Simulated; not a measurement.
Band-structure calculation, with input and output: Li (part 2 of 2)

Continued. System: Li (Pm-3m, 1 atom in the cell). Method: DFT, PBE, PAW with the program's default frozen-core files, scalar-relativistic, no spin polarisation; cutoff 420 eV, 14×14×14 k-mesh, Fermi–Dirac smearing of 0.05 eV. Its volume is 0.43 times that of the source entry. It belongs to a series of runs on one base structure; here: volume scaled by 0.43, PAW files.

Geometry of the input (Å; fractional positions):
```
2.0602  0.0000  0.0000
0.0000  2.0602  0.0000
0.0000  0.0000  2.0602
Li 0.0000  0.0000  0.0000
```

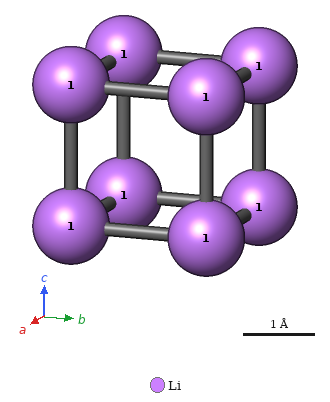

Fig. 1: The structure (ball-and-stick view of the cell of the calculation, seen slightly off an axis; atoms are numbered from 1 in the order of the input).

File dos.tsv, continued
```
-12.400000	0.000000e0	2.000000e0
-12.200000	0.000000e0	2.000000e0
-12.000000	0.000000e0	2.000000e0
-11.800000	0.000000e0	2.000000e0
-11.600000	0.000000e0	2.000000e0
-11.400000	0.000000e0	2.000000e0
-11.200000	0.000000e0	2.000000e0
-11.000000	0.000000e0	2.000000e0
-10.800000	0.000000e0	2.000000e0
-10.600000	0.000000e0	2.000000e0
-10.400000	0.000000e0	2.000000e0
-10.200000	0.000000e0	2.000000e0
-10.000000	0.000000e0	2.000000e0
-9.800000	0.000000e0	2.000000e0
-9.600000	0.000000e0	2.000000e0
-9.400000	0.000000e0	2.000000e0
-9.200000	0.000000e0	2.000000e0
-9.000000	0.000000e0	2.000000e0
-8.800000	0.000000e0	2.000000e0
-8.600000	0.000000e0	2.000000e0
-8.400000	0.000000e0	2.000000e0
-8.200000	0.000000e0	2.000000e0
-8.000000	0.000000e0	2.000000e0
-7.800000	0.000000e0	2.000000e0
-7.600000	0.000000e0	2.000000e0
-7.400000	0.000000e0	2.000000e0
-7.200000	0.000000e0	2.000000e0
-7.000000	0.000000e0	2.000000e0
-6.800000	0.000000e0	2.000000e0
-6.600000	0.000000e0	2.000000e0
-6.400000	0.000000e0	2.000000e0
-6.200000	0.000000e0	2.000000e0
-6.000000	0.000000e0	2.000000e0
-5.800000	0.000000e0	2.000000e0
-5.600000	0.000000e0	2.000000e0
-5.400000	0.000000e0	2.000000e0
-5.200000	0.000000e0	2.000000e0
-5.000000	0.000000e0	2.000000e0
-4.800000	0.000000e0	2.000000e0
-4.600000	0.000000e0	2.000000e0
-4.400000	0.000000e0	2.000000e0
-4.200000	0.000000e0	2.000000e0
-4.000000	1.004273e-2	2.000000e0
-3.800000	8.322859e-2	2.009258e0
-3.600000	1.254252e-1	2.030694e0
-3.400000	1.533015e-1	2.058271e0
-3.200000	1.754178e-1	2.091524e0
-3.000000	1.966041e-1	2.128587e0
-2.800000	2.145510e-1	2.169851e0
-2.600000	2.334427e-1	2.214535e0
-2.400000	2.531518e-1	2.263303e0
-2.200000	2.751718e-1	2.315915e0
-2.000000	3.071909e-1	2.373542e0
-1.800000	3.632427e-1	2.441454e0
-1.600000	3.454778e-1	2.513122e0
-1.400000	3.394375e-1	2.581285e0
-1.200000	3.264775e-1	2.648344e0
-1.000000	3.071821e-1	2.711463e0
-0.800000	2.976753e-1	2.771850e0
-0.600000	2.895105e-1	2.830544e0
-0.400000	2.799754e-1	2.887622e0
-0.200000	2.660722e-1	2.942258e0
0.000000	2.549633e-1	2.994235e0
0.200000	2.466228e-1	3.044360e0
0.400000	2.396880e-1	3.092959e0
0.600000	2.330852e-1	3.140267e0
0.800000	2.235378e-1	3.186019e0
1.000000	2.129730e-1	3.229621e0
1.200000	2.050353e-1	3.271374e0
1.400000	1.981885e-1	3.311677e0
1.600000	1.919639e-1	3.350682e0
1.800000	1.859197e-1	3.388471e0
2.000000	1.787744e-1	3.424999e0
2.200000	1.715402e-1	3.459981e0
2.400000	1.651507e-1	3.493648e0
2.600000	1.588729e-1	3.526044e0
2.800000	1.527775e-1	3.557210e0
3.000000	1.466085e-1	3.587151e0
3.200000	1.403571e-1	3.615848e0
3.400000	1.342771e-1	3.643295e0
3.600000	1.293518e-1	3.669630e0
3.800000	1.251046e-1	3.695064e0
4.000000	1.212966e-1	3.719694e0
4.200000	1.170384e-1	3.743592e0
4.400000	1.098723e-1	3.766303e0
4.600000	1.027109e-1	3.787573e0
4.800000	9.493487e-2	3.807354e0
5.000000	8.669546e-2	3.825524e0
5.200000	7.810099e-2	3.842014e0
5.400000	1.192649e-1	3.858823e0
5.600000	2.055428e-1	3.892241e0
5.800000	2.715274e-1	3.939702e0
6.000000	3.648235e-1	4.002945e0
6.200000	5.048414e-1	4.086687e0
6.400000	7.543359e-1	4.216172e0
6.600000	7.461666e-1	4.370016e0
6.800000	5.862312e-1	4.506786e0
7.000000	5.074379e-1	4.611568e0
7.200000	4.837135e-1	4.710579e0
7.400000	4.599610e-1	4.805015e0
7.600000	4.390802e-1	4.894701e0
7.800000	4.202396e-1	4.980763e0
8.000000	3.874870e-1	5.062271e0
```

File populations.tsv
```
# site	symbol	l	j	q
# orbitals = lowdin
# n_electrons = 3.000000
# spilling = 0.070520
0	Li	0_1S	-	1.921680
0	Li	0_2S	-	0.866759
```

File rho_z.tsv
```
# z_ang	rho[e/angstrom^3]
# format = dft-planar-average/11
# lattice	2.060245889	0.000000000	0.000000000
# lattice	0.000000000	2.060245889	0.000000000
# lattice	0.000000000	0.000000000	2.060245889
# sites	1
# site	3	0.000000000	0.000000000	0.000000000
0.000000	8.999116e-1
0.137350	7.782335e-1
0.274699	5.078231e-1
0.412049	2.704439e-1
0.549399	1.593737e-1
0.686749	1.360727e-1
0.824098	1.350966e-1
0.961448	1.359153e-1
1.098798	1.359153e-1
1.236148	1.350966e-1
1.373497	1.360727e-1
1.510847	1.593737e-1
1.648197	2.704439e-1
1.785546	5.078231e-1
1.922896	7.782335e-1
```

File v_z.tsv
```
# z_ang	v_es[eV]	v_tot[eV]
# format = dft-planar-average/11
# xc	pbe
# density_cutoff_ev	1680
# datasets	Li=:simpson_from_first_knot:soft
# lattice	2.060245889	0.000000000	0.000000000
# lattice	0.000000000	2.060245889	0.000000000
# lattice	0.000000000	0.000000000	2.060245889
# sites	1
# site	3	0.000000000	0.000000000	0.000000000
0.000000	-5.086182e0	-1.477117e1
0.137350	-4.470361e0	-1.404171e1
0.274699	-2.839841e0	-1.206808e1
0.412049	-6.232508e-1	-9.412925e0
0.549399	1.724149e0	-6.739402e0
0.686749	3.693168e0	-4.729081e0
0.824098	4.740328e0	-3.829697e0
0.961448	5.133755e0	-3.477337e0
1.098798	5.133755e0	-3.477337e0
1.236148	4.740328e0	-3.829697e0
1.373497	3.693168e0	-4.729081e0
1.510847	1.724149e0	-6.739402e0
1.648197	-6.232508e-1	-9.412925e0
1.785546	-2.839841e0	-1.206808e1
1.922896	-4.470361e0	-1.404171e1
```

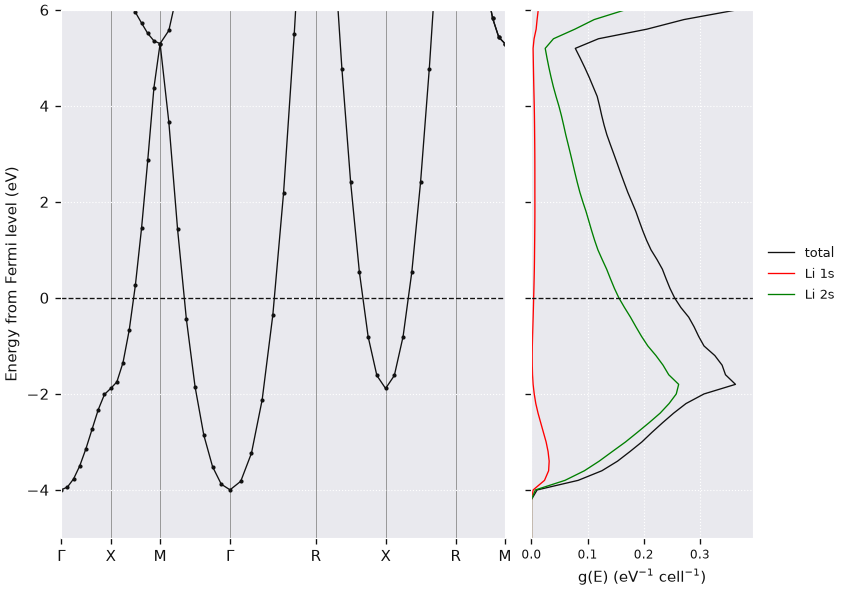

Fig. 2: Band structure along Γ–X–M–Γ–R–X–R–M and density of states (projected on Löwdin-orthogonalised atomic shells), with energies from the Fermi level. Bands cross the Fermi level: a metal at this level of theory.

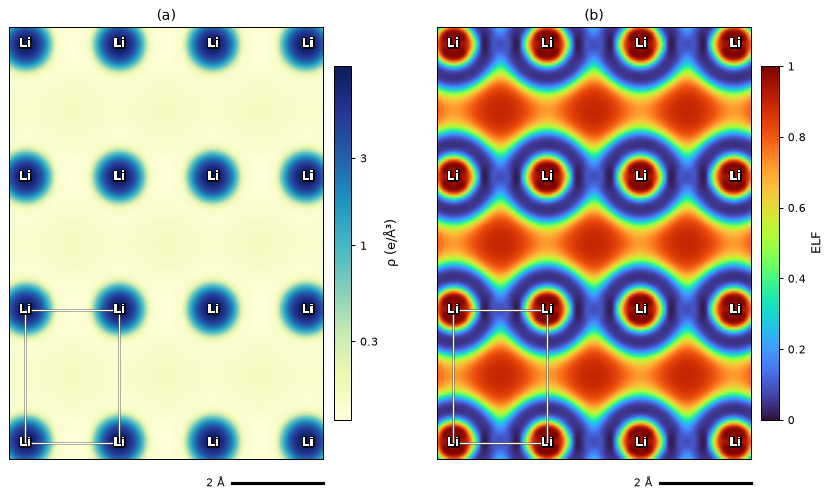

Fig. 3: (a) valence charge density (pseudo); (b) ELF on the (011) plane of the conventional cell. The plane passes through Li nuclei. Li–Li (2.06 Å): the density is about 0.11 e/Å³ at the midpoint; the ELF is about 0.10 at the midpoint; no shared electron pair. Away from the nuclei the density in this plane falls to 0.11 e/Å³ at its lowest.  The strong features right at Li lie inside the PAW spheres (semicore, d or f shells) and say nothing about bonding. The plotted fields are those of the smooth pseudo-waves, so they aren't physical inside the PAW spheres.

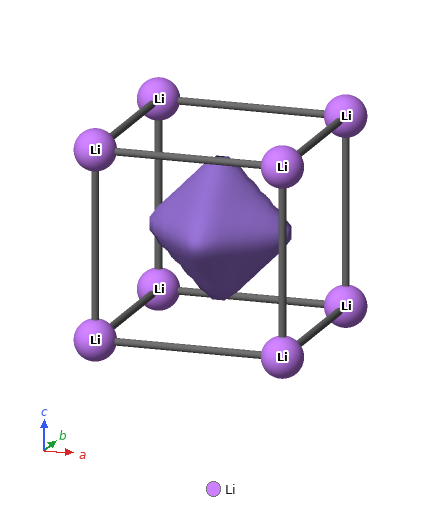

Fig. 4: Isosurface of the electron localisation function at 0.75 (purple), seen slightly off an axis. Core shells and regions of very low density are left out. Sticks mark near contacts. The outline is the cell set on symmetry axes. Profiles from the grid: Li–Li (2.06 Å): the ELF is about 0.10 at the midpoint (no localised pair between them).

Time and hardware: the run behind this took 0.88 s on one thread of Arm Neoverse V2, with a peak memory of 0.23 GiB. The command was `dft run input.yaml --threads 1 --pin off --max-ram 2048MiB --backend cpu --events-out ev --progress --plain --runs-dir out`. The host was shared, and the program was a development build.
